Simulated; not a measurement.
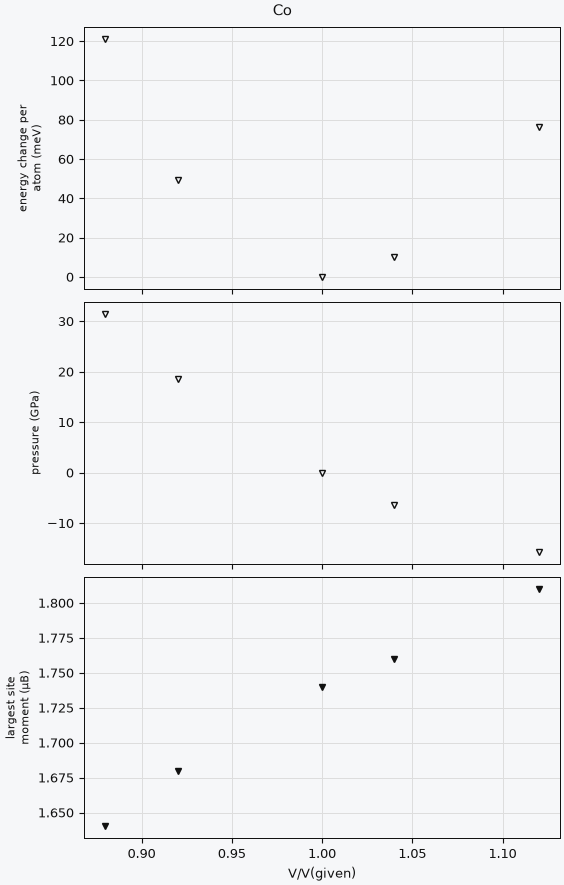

The plot gives the computed energy change per atom, pressure and largest site moment against V/V(given) for Co, space group P6/mmm (No. 191).

Starting cell:
```cif
data_structure
_symmetry_space_group_name_H-M 'P 1'
_symmetry_Int_Tables_number 1
_cell_length_a 4.0187
_cell_length_b 4.0187
_cell_length_c 2.4797
_cell_angle_alpha 90.000
_cell_angle_beta 90.000
_cell_angle_gamma 120.000
_cell_volume 34.68
loop_
_atom_site_label
_atom_site_type_symbol
_atom_site_fract_x
_atom_site_fract_y
_atom_site_fract_z
_atom_site_occupancy
Co1 Co 0.00000 0.00000 0.00000 1
Co2 Co 0.33333 0.66667 0.50000 1
Co3 Co 0.66667 0.33333 0.50000 1
```

Computed with an electronic-structure code: plane-wave DFT, scalar-relativistic PAW made under PBE with cores redone for the functional, no dispersion; the given relaxed cell is scaled uniformly, energy at zero smearing counts from the unscaled cell, pressure at the given Fermi-Dirac smearing is positive in compression. Level: BLYP, spin-polarised. The state reached is ferromagnetic.

wave cutoff 420 eV; smearing width 0.05 eV; k mesh 12×12×17.

V(given) is 11.56 Å³/atom.

The points at V/V(given) 0.96 and 1.08 are left out of the plot. What values does the calculation give there?

| V/V(given) | energy change per atom (meV) | pressure (GPa) | largest site moment (μB) |
| --- | --- | --- | --- |
| 0.96 | 11 | 8.20 | 1.71 |
| 1.08 | 37 | −11.62 | 1.79 |

Timing: 7 timed runs behind this (BLYP equation of state; inputs of 3 atoms) took 19 to 29 s of wall time each (median 22 s), on 2 threads (processor not recorded). The program was a development build.
